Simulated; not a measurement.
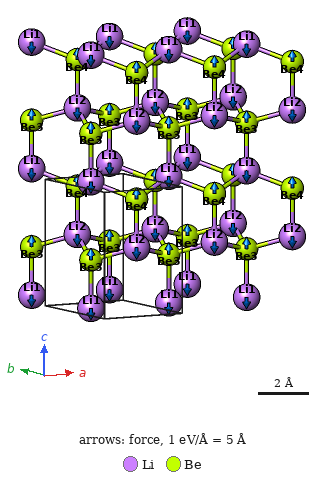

Starting geometry of a crystal of LiBe (built on the wurtzite_186 type) (coarse preliminary run) with the computed forces as blue arrows. The picture is a ball-and-stick view of the cell of the calculation, repeated 3 × 2 × 2 with one cell outlined, seen from a free direction.

Case: wurtzite type (P6_3mc, No. 186).

Theory: DFT PBE, scalar-relativistic, plane waves, PAW. (plane-wave cutoff 420 eV; k-point mesh 6 × 6 × 4; occupations gaussian; smearing width 0.1 eV; no spin polarisation; cell and atoms relaxed; force threshold 0.04 eV/Å; at most 70 steps)

Is this structure relaxed? If not, where do the atoms go?

Answer. It isn't relaxed: the largest force vector, on Li atoms, is 0.10 eV/Å. The atoms end up moving mostly along the starting forces (cosine between the two patterns 1.00). The largest moves relative to the cell, 0.28 Å, are those of Li1, Li2, Be3 and Be4. Be4 goes along +c. Largest moves by element: Be 0.28 Å, Li 0.28 Å. Cell: a = b 3.259 → 4.160 Å (+27.6 %), c 5.219 → 4.717 Å (−9.6 %). Volume +47.2 %. Some distances before and after: Li1–Be3 3.225 → 2.358 Å, Li1–Be4 1.980 → 2.402 Å, Li1–Be3 (another image) 1.994 → 2.359 Å. New bonds form: Li1–Be3 (3.23 → 2.36 Å), Li2–Be4 (3.23 → 2.36 Å). Among the angles between lasting bonds that change: Be3–Li1–Be4 108.1° → 90.0°, Li1–Be3–Li2 108.1° → 90.0°, Be4–Li1–Be4 110.8° → 120.0°. The space group (tolerance 0.01 Å) goes from P6_3mc (No. 186) to P6_3/mmc (No. 194). The energy falls by 627 meV per atom in 9 accepted moves (11 points after the start). Largest force component: 0.1 eV/Å at the start, 0.0021 eV/Å at the end. Pressure: 18.93 GPa at the start and 0.05 GPa at the end. At 2 points the geometry stayed and the basis and grid were re-selected for the new cell (energy shift of 6.2 meV per atom at most each time). The run took 16 s on 1 thread of Arm Neoverse V1, with other jobs on the host, peak memory 0.32 GiB.
